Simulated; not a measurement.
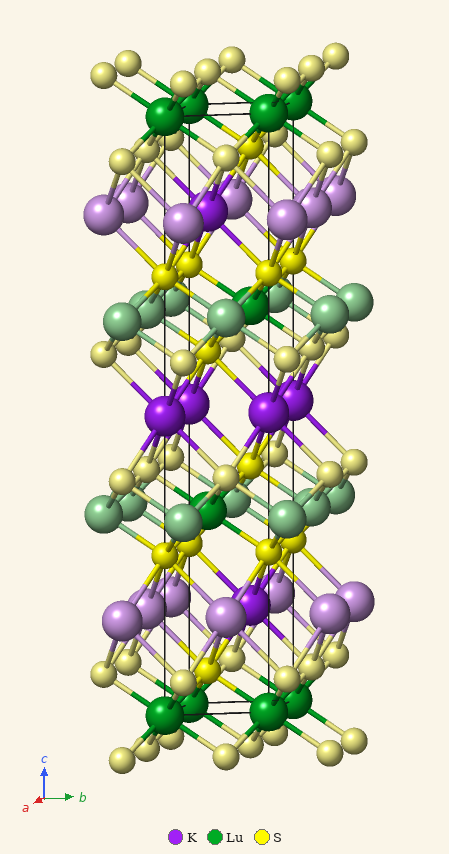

The image is a ball-and-stick drawing of a crystal, viewed slightly off an axis. Lines trace the edges of the conventional unit cell. Bonds that leave the box are completed with the atoms at their other ends, in fainter colours.

KLuS2, α-NaFeO₂ type, space group R-3m (No. 166), a = 3.974 Å, b = 3.974 Å, c = 22.049 Å, α = 90.00°, β = 90.00°, γ = 120.00°. The structure comes from a structure type known for this compound. Earlier steps of the study may have refined or changed the cell and positions. It went into a calculation with the program.

This one geometry was computed with an electronic-structure code (DFT, plane waves, PAW) at four levels of theory: LDA, r2SCAN, PBEsol and PBE with spin-orbit coupling.

> Which level gives the highest pressure at this volume, and what does that say about its equilibrium volume?

Highest: PBE with spin-orbit coupling (-0.1 GPa), which points to the largest equilibrium volume. Lowest, with the smallest volume: LDA (-4.6 GPa). Levels within 0.5 GPa of each other can't be told apart.

> How does the band gap change with the level of theory?

LDA: a gap of 2.13 eV on the k-mesh; PBEsol: a gap of 2.23 eV on the k-mesh; PBE with spin-orbit coupling: a gap of 2.30 eV on the k-mesh; r2SCAN: a gap of 2.74 eV on the k-mesh.

> Collect the results in a table.

| level | cutoff (eV) | k-mesh of the run's cell | gap (eV) | pressure (GPa) |
| --- | --- | --- | --- | --- |
| LDA | 420 | 10×10×10 | 2.13 | -4.6 |
| r2SCAN | 500 | 10×10×10 | 2.74 | -1.0 |
| PBEsol | 420 | 10×10×10 | 2.23 | -2.5 |
| PBE with spin-orbit coupling | 420 | 10×10×10 | 2.30 | -0.1 |

Gaps are taken on the k-mesh or band path of each run.

Wall time of the runs with 4 atoms in the input: PBEsol single point, 13 s; LDA single point, 13 s; r2SCAN single point, 33 s; PBE single point with spin-orbit coupling, 1.9 min. They ran on 2 threads of Arm Neoverse V1. Launch command: `dft run input.yaml --threads 2 --pin off --max-ram 2662MiB --backend cpu --events-out ev --progress --plain --runs-dir out`. This isn't a like-for-like benchmark. The hosts were shared, and the program was a development build.
